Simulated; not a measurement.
Geometry relaxation, with input and output: Te

The run: geometry relaxation of Te (P6/mmm, 3 atoms in the cell). Method and program: DFT, PBE, PAW with the program's default frozen-core files, scalar-relativistic, no spin polarisation.

Its volume is 0.43 times that of the source entry. It belongs to a series of runs on one base structure; here: shape and atoms relaxed at 0.43 of the volume. Figures and captions count atoms from 1; the log counts them from 0 in places.

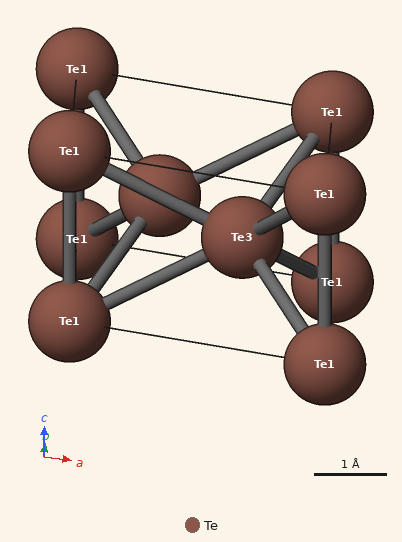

Fig. 1: The starting structure (ball-and-stick view of the cell of the calculation, seen at an oblique angle; atoms are numbered from 1 in the order of the input). Near neighbours in the crystal (not all of them lie inside the picture): Te has 14 Te at 2.47 to 2.71 Å; Te has 11 Te at 2.41 to 2.71 Å.

## Results in brief

| quantity | value |
| --- | --- |
| outcome | converged |
| space group (tolerance 0.01 Å) | P6/mmm (191) |
| electrons treated | 48 |
| free energy | −20916.5583 eV |
| Fermi energy | 32.233 eV |
| pressure | 312.40 GPa |
| final volume | 37.45 Å³ |
| largest force (length of the vector) at the end | under 0.001 eV/Å |
| final cell | a = 4.160 Å, b = 4.160 Å, c = 2.499 Å, α = 90.00°, β = 90.00°, γ = 120.00° |
| hardware | 1 thread of Arm Neoverse V2, 24 GiB of memory available, shared host |
| wall time | 12 s |
| peak memory | 0.28 GiB |

## Notes

The cell is under a pressure of 312 GPa at this level, so it is not at its volume of zero pressure.

## Input file
```yaml
crystal:
  lattice:
    - [4.1824923674, 0.0, 0.0]
    - [-2.0912461837, 3.6221446414, 0.0]
    - [0.0, 0.0, 2.4718555495]
  atoms:
    - { symbol: Te, position: [0.0, 0.0, 0.0] }
    - { symbol: Te, position: [0.3333333333, 0.6666666667, 0.5] }
    - { symbol: Te, position: [0.6666666667, 0.3333333333, 0.5] }
kpoints:
  mp_grid: { grid: [7, 7, 9] }
scf:
  occupations: { method: fermi_dirac, width: 0.1 }
hamiltonian:
  xc: pbe
  pseudopotentials: { kind: paw }
output:
  forces: true
  stress: true
relax:
  f_tol: 0.005
  max_steps: 30
  cell: { stress_tol: 0.68, fix: [volume] }
```

Command:
```bash
dft run input.yaml --threads 1 --pin off --max-ram 3072MiB --backend cpu --events-out ev --progress --plain --runs-dir out
```

## What the program printed
```
Engine: dft, aarch64-unknown-linux-gnu
Pseudopotentials: kind: paw
Pseudopotential: Te, paw, valence charge 16, recommended cutoff 420 eV (normal), Te.paw
Functional definition: PBE
  parameter kappa = 0.804
  parameter beta = 0.06672455060314922
  exchange = pbe_x(kappa = kappa, mu = beta*pi^2/3)
  correlation = pbe_c(beta = beta)
Crystal: 3 atoms, lattice volume = 37.448 Å³
Basis set: ecut = 420 eV, 723 PW (Γ), exchange–correlation on 60×60×36 points (8 copies of the dense FFT grid, shifted against one another)
Bands: 29, of which v1, the nominal top of the filled ones, is band 24 counted from 1 (23 counted from 0)
Symmetry: 24 space group operations
Space group: P6/mmm (ITA 191), of the structure as read, at distance tolerance 3.3e-5 Å
k-points: 40 of 441
Non-local potential: Te, projectors of the file, l = 0: 2, l = 1: 2, l = 2: 2, l = 3: 2
PAW form: soft (Blöchl's): semilocal exchange-correlation on the pseudo side does not see the compensation charge
PAW one-centre angular grid: Te, 590 points (default); XC on 64 Gauss nodes
Initial density: superposition of atomic densities (neutral atoms: chi_scale 0, normalization atom), corrected by the library's trained network
Initial wavefunctions: pseudopotential atomic-orbital guess
Functional: x = pbe(κ = 0.804, μ = 0.2195149727645171), c = pbe(β = 0.06672455060314922)
SCF iter   1: F=—  HF=-20916.584939 eV  |F-HF|=—  |Δ(HF+E_count)|=         —  Δρ=1.60e-2  dr2=8.96e-2  ethr=1.77e-3  ⟨swp⟩=9.2  Hψ=12908  notcnv=0  defer=43
automatic band count: the SCF goes on with 34 bands, as 29 were too few: the levels above may hold too much charge
preconditioner: auto → none  [metal: Δε(μ)=0.010 eV  Ē_g=35.498 eV  σ=0.100 eV  W_gap=0.03  n_scr=8 (ndim 8)  ℏωp=42.0 eV  f_vac=0.000  D(μ)=2.32/eV (n_scr^D=26)  sad-step TF]
SCF iter   2: F=—  HF=-20916.557734 eV  |F-HF|=—  |Δ(HF+E_count)|=   2.72e-2  Δρ=9.48e-3  dr2=3.27e-2  ethr=1.87e-4  ⟨swp⟩=1.9  Hψ=1796  notcnv=0  defer=69
SCF iter   3: F=—  HF=-20916.542581 eV  |F-HF|=—  |Δ(HF+E_count)|=   1.52e-2  Δρ=7.81e-4  dr2=1.55e-4  ethr=6.82e-5  ⟨swp⟩=2.9  Hψ=2424  notcnv=0  defer=69
SCF iter   4: F=—  HF=-20916.542523 eV  |F-HF|=—  |Δ(HF+E_count)|=   5.84e-5  Δρ=7.83e-5  dr2=1.77e-6  ethr=3.23e-7  ⟨swp⟩=2.2  Hψ=1829  notcnv=0  defer=69
SCF iter   5: F=—  HF=-20916.542511 eV  |F-HF|=—  |Δ(HF+E_count)|=   1.16e-5  Δρ=1.76e-5  dr2=1.30e-7  ethr=3.68e-9  ⟨swp⟩=2.0  Hψ=2221  notcnv=0  defer=69
SCF iter   6: F=-20916.542511 eV  HF=-20916.542511 eV  |F-HF|=1.40e-9  |Δ(HF+E_count)|=   1.27e-8  Δρ=3.01e-6  dr2=4.36e-9  ethr=2.08e-10  ⟨swp⟩=4.0  Hψ=3781  notcnv=0
SCF 1 converged in 6 iterations: F = -20916.542511 eV  dr2 = 4.36e-9
  greatest PAW one-centre occupation: 1.000 electrons in one spin orbital (limit 2), on the Te atom at site 2 (counted from 0), in its partial waves of l = 2
relax step   1: F+E_penalty+E_count = -20916.54251125 eV  Δ(F+E_penalty+E_count) = +0.000e0 eV  max|allowed force component| = 1.850e-17 eV/Å  Δτ_max = 0.0000 Å  P = +312.735 GPa  Ω = 37.448 Å³  fix = [volume]  reactions: volume +312.735 GPa  (6 SCF iters, dr2 threshold 1.00e-7 eV, accepted)
Basis set: ecut = 420 eV, 711 PW (Γ), exchange–correlation on 60×60×36 points (8 copies of the dense FFT grid, shifted against one another)
Bands: 34, of which v1, the nominal top of the filled ones, is band 24 counted from 1 (23 counted from 0)
Initial density: handed on by an earlier stage of this run
Initial wavefunctions: those handed on with the density
iter 1 solved again at ethr=1.06e-6 eV; its pass at ethr=3.10e-3 eV (dr2=5.09e-4 eV) is discarded
SCF iter   1: F=—  HF=-20916.557864 eV  |F-HF|=—  |Δ(HF+E_count)|=         —  Δρ=1.49e-3  dr2=4.66e-4  ethr=1.06e-6  ⟨swp⟩=2.1  Hψ=7806  notcnv=0
preconditioner: auto → none  [metal: Δε(μ)=0.011 eV  Ē_g=35.713 eV  σ=0.100 eV  W_gap=0.03  n_scr=8 (ndim 8)  ℏωp=42.0 eV  f_vac=0.000  D(μ)=2.01/eV (n_scr^D=26)]
SCF iter   2: F=—  HF=-20916.557828 eV  |F-HF|=—  |Δ(HF+E_count)|=   3.64e-5  Δρ=6.78e-4  dr2=8.06e-5  ethr=9.72e-7  ⟨swp⟩=1.0  Hψ=1360  notcnv=0
SCF iter   3: F=—  HF=-20916.557822 eV  |F-HF|=—  |Δ(HF+E_count)|=   6.21e-6  Δρ=7.25e-5  dr2=1.34e-6  ethr=1.68e-7  ⟨swp⟩=1.6  Hψ=1410  notcnv=0
SCF iter   4: F=—  HF=-20916.557822 eV  |F-HF|=—  |Δ(HF+E_count)|=   4.09e-7  Δρ=2.48e-5  dr2=5.05e-7  ethr=6.25e-10  ⟨swp⟩=4.0  Hψ=3826  notcnv=0
SCF iter   5: F=-20916.557822 eV  HF=-20916.557822 eV  |F-HF|=1.31e-10  |Δ(HF+E_count)|=   1.65e-7  Δρ=5.56e-6  dr2=5.43e-9  ethr=6.25e-10  ⟨swp⟩=4.0  Hψ=3738  notcnv=0
SCF 2 converged in 5 iterations: F = -20916.557822 eV  dr2 = 5.43e-9
relax step   2: F+E_penalty+E_count = -20916.55782191 eV  Δ(F+E_penalty+E_count) = -1.531e-2 eV  max|allowed force component| = 1.850e-17 eV/Å  Δτ_max = 0.0000 Å  P = +312.392 GPa  Ω = 37.448 Å³  energy of the carried Pulay correction = +2.806e-5 eV  fix = [volume]  reactions: volume +312.392 GPa  (5 SCF iters, dr2 threshold 3.00e-7 eV, accepted)
Basis set: ecut = 420 eV, 699 PW (Γ), exchange–correlation on 60×60×36 points (8 copies of the dense FFT grid, shifted against one another)
iter 1 solved again at ethr=2.88e-8 eV; its pass at ethr=3.10e-3 eV (dr2=1.38e-5 eV) is discarded
SCF iter   1: F=—  HF=-20916.558213 eV  |F-HF|=—  |Δ(HF+E_count)|=         —  Δρ=2.63e-4  dr2=1.73e-5  ethr=2.88e-8  ⟨swp⟩=3.0  Hψ=6882  notcnv=0
preconditioner: auto → none  [metal: Δε(μ)=0.082 eV  Ē_g=35.702 eV  σ=0.100 eV  W_gap=0.20  n_scr=8 (ndim 8)  ℏωp=42.0 eV  f_vac=0.000  D(μ)=2.05/eV (n_scr^D=26)]
SCF iter   2: F=—  HF=-20916.558199 eV  |F-HF|=—  |Δ(HF+E_count)|=   1.39e-5  Δρ=1.15e-4  dr2=2.70e-6  ethr=2.88e-8  ⟨swp⟩=2.0  Hψ=1596  notcnv=0
SCF iter   3: F=—  HF=-20916.558199 eV  |F-HF|=—  |Δ(HF+E_count)|=   2.78e-7  Δρ=4.12e-5  dr2=7.31e-7  ethr=5.63e-9  ⟨swp⟩=2.0  Hψ=1618  notcnv=0
SCF iter   4: F=-20916.558199 eV  HF=-20916.558199 eV  |F-HF|=2.52e-9  |Δ(HF+E_count)|=   1.32e-7  Δρ=7.99e-6  dr2=9.47e-9  ethr=6.25e-10  ⟨swp⟩=4.0  Hψ=3736  notcnv=0
SCF 3 converged in 4 iterations: F = -20916.558199 eV  dr2 = 9.47e-9
relax step   3: F+E_penalty+E_count = -20916.55819892 eV  Δ(F+E_penalty+E_count) = -3.770e-4 eV  max|allowed force component| = 2.313e-17 eV/Å  Δτ_max = 0.0000 Å  P = +312.406 GPa  Ω = 37.448 Å³  energy of the carried Pulay correction = +2.265e-5 eV  fix = [volume]  reactions: volume +312.406 GPa  (4 SCF iters, dr2 threshold 3.00e-7 eV, accepted)
iter 1 solved again at ethr=2.70e-9 eV; its pass at ethr=3.10e-3 eV (dr2=1.30e-6 eV) is discarded
SCF iter   1: F=—  HF=-20916.558305 eV  |F-HF|=—  |Δ(HF+E_count)|=         —  Δρ=7.89e-5  dr2=1.65e-6  ethr=2.70e-9  ⟨swp⟩=3.0  Hψ=6662  notcnv=0
preconditioner: auto → none  [metal: Δε(μ)=0.075 eV  Ē_g=35.702 eV  σ=0.100 eV  W_gap=0.18  n_scr=8 (ndim 8)  ℏωp=42.0 eV  f_vac=0.000  D(μ)=2.03/eV (n_scr^D=26)]
SCF iter   2: F=-20916.558293 eV  HF=-20916.558293 eV  |F-HF|=3.13e-8  |Δ(HF+E_count)|=   1.26e-5  Δρ=3.37e-5  dr2=2.45e-7  ethr=6.25e-10  ⟨swp⟩=3.0  Hψ=4232  notcnv=0
SCF 4 converged in 2 iterations: F = -20916.558293 eV  dr2 = 2.45e-7
relax step   4: F+E_penalty+E_count = -20916.55829266 eV  Δ(F+E_penalty+E_count) = -9.374e-5 eV  max|allowed force component| = 3.701e-17 eV/Å  Δτ_max = 0.0000 Å  P = +312.399 GPa  Ω = 37.448 Å³  energy of the carried Pulay correction = +2.442e-5 eV  fix = [volume]  reactions: volume +312.399 GPa  (2 SCF iters, dr2 threshold 3.00e-7 eV, accepted)
Initial wavefunctions: pseudopotential atomic-orbital guess (no wavefunctions were taken with the density)
iter 1 solved again at ethr=8.22e-9 eV; its pass at ethr=3.10e-3 eV (dr2=3.95e-6 eV) is discarded
SCF iter   1: F=—  HF=-20916.558259 eV  |F-HF|=—  |Δ(HF+E_count)|=         —  Δρ=1.85e-4  dr2=5.11e-7  ethr=8.22e-9  ⟨swp⟩=3.4  Hψ=11078  notcnv=0
SCF iter   2: F=—  HF=-20916.558258 eV  |F-HF|=—  |Δ(HF+E_count)|=   1.35e-6  Δρ=9.24e-5  dr2=1.16e-7  ethr=1.06e-9  ⟨swp⟩=1.1  Hψ=1364  notcnv=0
SCF iter   3: F=—  HF=-20916.558261 eV  |F-HF|=—  |Δ(HF+E_count)|=   3.47e-6  Δρ=1.35e-5  dr2=3.91e-8  ethr=2.42e-10  ⟨swp⟩=2.0  Hψ=1593  notcnv=0
SCF iter   4: F=-20916.558261 eV  HF=-20916.558261 eV  |F-HF|=1.44e-9  |Δ(HF+E_count)|=   4.76e-8  Δρ=1.96e-6  dr2=1.18e-10  ethr=1.16e-11  ⟨swp⟩=3.0  Hψ=4223  notcnv=0
SCF 5 converged in 4 iterations: F = -20916.558261 eV  dr2 = 1.18e-10
relax step   5: F+E_penalty+E_count = -20916.55826114 eV  Δ(F+E_penalty+E_count) = +3.153e-5 eV  max|allowed force component| = 3.547e-17 eV/Å  Δτ_max = 0.0000 Å  P = +312.397 GPa  Ω = 37.448 Å³  fix = [volume]  reactions: volume +312.397 GPa  stress off target by 6.10e-2 GPa on what of the cell is left free  SCF on the basis re-selected at this cell (its energy is not comparable with the rows above)  (4 SCF iters)
```

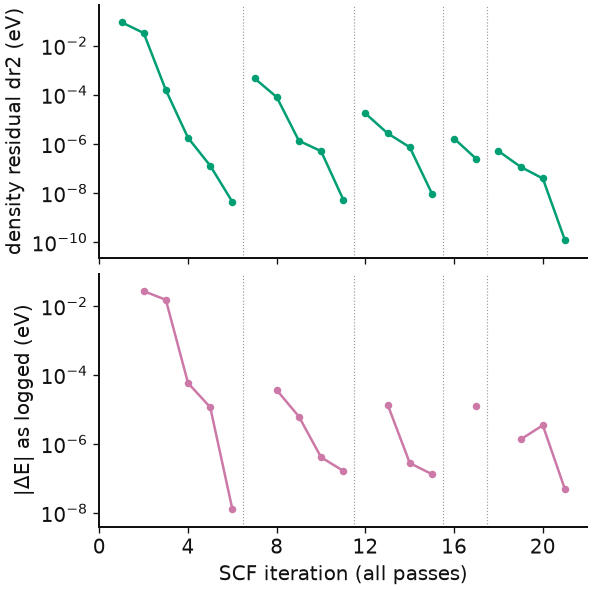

Fig. 2: Convergence of the self-consistent field: density residual dr2 and size of the energy change against the SCF iteration. The dotted lines part the SCF passes of the relaxation: geometry steps, rejected trials and re-solves on a re-selected basis. The 5 passes take 2 to 6 iterations each, 21 in all.

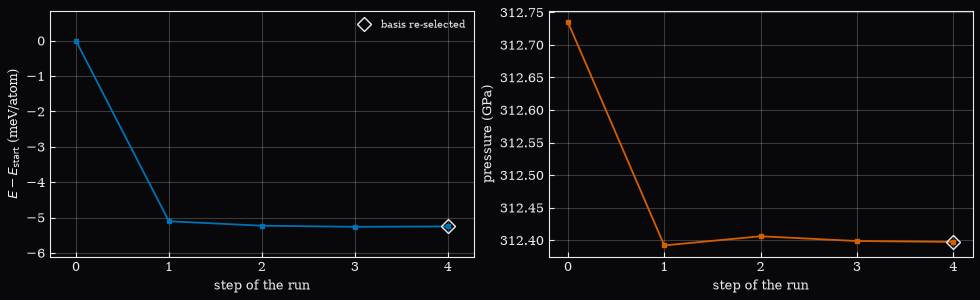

Fig. 3: Progress of the relaxation, step by step (the first geometry is step 0 here and step 1 in the log).

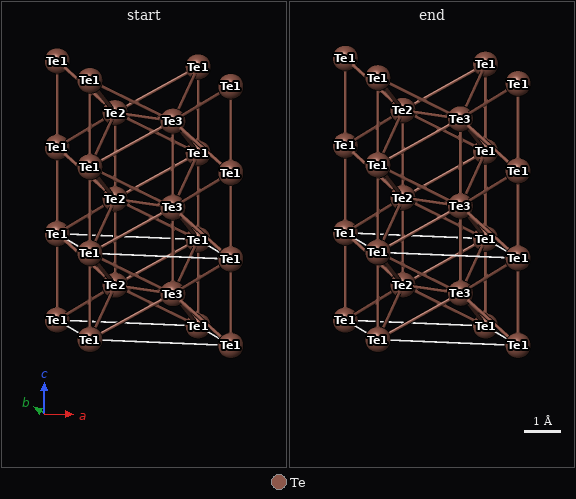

Fig. 4: Before (left) and after (right) the relaxation, at one scale (ball-and-stick view of the cell of the calculation, repeated 1 × 1 × 3, seen slightly off an axis). After 3 geometry steps the energy has fallen by 5.3 meV per atom. All forces vanish by symmetry, so only the cell relaxes. The pressure goes from 312.73 to 312.40 GPa. The atoms keep their places relative to the cell (all moves are under 0.005 Å). The drawn cell changes at constant volume: a = b 4.182 → 4.160 Å (−0.5 %), c 2.472 → 2.499 Å (+1.1 %). Distances before and after: Te1–Te1 2.472 → 2.499 Å, Te2–Te3 2.415 → 2.402 Å, Te1–Te2 2.713 → 2.707 Å. The space group stays P6/mmm (No. 191). A last SCF at the same geometry on a re-selected plane-wave basis shifts the energy by +0.0 meV per atom. (Atoms are counted from 1 in the order of the input.)

```
basis re-selected at this cell: Δ(F+E_penalty+E_count) = +3.153e-5 eV, ΔP = -0.001 GPa vs the last step (what re-selecting the basis moved, of the pressure what is left beyond the Pulay correction that the steps carried, after the strain that the cell walked since its last selection, with what the two solves' SCF thresholds leave and, on support functions, any second-order correction that the steps lacked; it is no measure of the basis error at this ecutwfc). This SCF's stress stands 6.10e-2 GPa from its target on what of the cell is left free (relax.cell.stress_tol is 6.80e-1 GPa) and its largest allowed force component is 3.55e-17 eV/Å (relax.f_tol is 5.00e-3 eV/Å): within both
SCF converged after 4 iterations
Free energy (F): -20916.558261 eV
Harris-Foulkes:  -20916.558261 eV  (|F-HF|=1.44e-9)
Internal energy: -20916.494043 eV  (E = F + TS)
E sigma→0 (E₀):  -20916.526152 eV
Entropy (-TS):   -0.064218 eV (-21.406 meV/atom)
Fermi energy:    32.233069 eV
--- Per-component energies (eV) ---
  E_band       = 188.898498
  E_kinetic    = 623.283273
  E_local      = -677.072083  (includes V_loc(G=0)·N_el)
  E_nonlocal   = -924.415876
  E_hartree    = 1330.825671
  E_xc         = -404.955599
  E_vxc        = -355.301264  (∫ρ·V_xc dr)
  E_paw        = -13990.067804  (= ΣΔE_a)
  E_vpaw       = -1139.246211  (= ΣTr[D̂ρ^β])
  E_aug_tail   = -0.000608  (compensation charges beyond the density's cutoff)
  E_ewald      = -6874.091017
  E_smearing   = -0.064218  (= −TS)
  E_closure    = 0.000000  (closes the sum)
  Σ components = -20916.558261   (vs F -20916.558261, Δ=0.00e0)
--- Forces (eV/Å), atoms counted from 1 ---
  atom   1  Te    -0.00000000    -0.00000000     0.00000000
  atom   2  Te    -0.00000000    -0.00000000    -0.00000000
  atom   3  Te     0.00000000     0.00000000     0.00000000
  max |Σ_I F_I| component: 4.63e-18 eV/Å
--- Stress (GPa, compression-positive) ---
      312.427981      -0.000000       0.000000
       -0.000000     312.427981      -0.000000
        0.000000      -0.000000     312.336504
  P = ⅓ Tr σ = 312.3975 GPa (3123.975 kbar)
--- Relaxed structure (4 steps of the walk, 4 accepted, 1 SCFs on fresh bases) ---
  F+E_penalty+E_count = -20916.55826114 eV   max|allowed force component| = 3.547e-17 eV/Å   (the final SCF, on the basis selected at the relaxed cell)
  cell:  # Å, volume = 37.4476 Å³
    - [4.159981166019066, -2.5080127026400528e-36, 0.0]
    - [-2.079990583009533, 3.6026493690373216, 0.0]
    - [0.0, 0.0, 2.498680187555209]
  atoms:
    - { symbol: Te, position: [2.4105995303275655e-34, -7.384858876148457e-37, 0.0] }
    - { symbol: Te, position: [0.33333333333333326, 0.6666666666666665, 0.5] }
    - { symbol: Te, position: [0.6666666666666665, 0.33333333333333326, 0.5] }
```

## Trajectory as extended XYZ (Å, eV, eV/Å), 5 frames, from step=1 to step=5
```
3
Lattice="4.1825 0.0000 0.0000 -2.0912 3.6221 0.0000 0.0000 0.0000 2.4719" Properties=species:S:1:pos:R:3:forces:R:3 step=1 energy=-20916.54251 pressure_GPa=312.73
Te    0.0000    0.0000    0.0000    0.0000   0.0000   0.0000
Te    0.0000    2.4148    1.2359    0.0000   0.0000   0.0000
Te    2.0912    1.2074    1.2359    0.0000   0.0000   0.0000
3
Lattice="4.1567 0.0000 0.0000 -2.0783 3.5998 0.0000 0.0000 0.0000 2.5027" Properties=species:S:1:pos:R:3:forces:R:3 step=2 energy=-20916.55782 pressure_GPa=312.39
Te    0.0000    0.0000    0.0000    0.0000   0.0000   0.0000
Te    0.0000    2.3998    1.2513    0.0000   0.0000   0.0000
Te    2.0783    1.1999    1.2513    0.0000   0.0000   0.0000
3
Lattice="4.1616 0.0000 0.0000 -2.0808 3.6041 0.0000 0.0000 0.0000 2.4967" Properties=species:S:1:pos:R:3:forces:R:3 step=3 energy=-20916.55820 pressure_GPa=312.41
Te    0.0000    0.0000    0.0000    0.0000   0.0000   0.0000
Te    0.0000    2.4027    1.2484    0.0000   0.0000   0.0000
Te    2.0808    1.2014    1.2484    0.0000   0.0000   0.0000
3
Lattice="4.1600 0.0000 0.0000 -2.0800 3.6026 0.0000 0.0000 0.0000 2.4987" Properties=species:S:1:pos:R:3:forces:R:3 step=4 energy=-20916.55829 pressure_GPa=312.40
Te    0.0000    0.0000    0.0000    0.0000   0.0000   0.0000
Te    0.0000    2.4018    1.2493    0.0000   0.0000   0.0000
Te    2.0800    1.2009    1.2493    0.0000   0.0000   0.0000
3
Lattice="4.1600 0.0000 0.0000 -2.0800 3.6026 0.0000 0.0000 0.0000 2.4987" Properties=species:S:1:pos:R:3:forces:R:3 step=5 energy=-20916.55826 pressure_GPa=312.40
Te    0.0000    0.0000    0.0000    0.0000   0.0000   0.0000
Te    0.0000    2.4018    1.2493    0.0000   0.0000   0.0000
Te    2.0800    1.2009    1.2493    0.0000   0.0000   0.0000
```
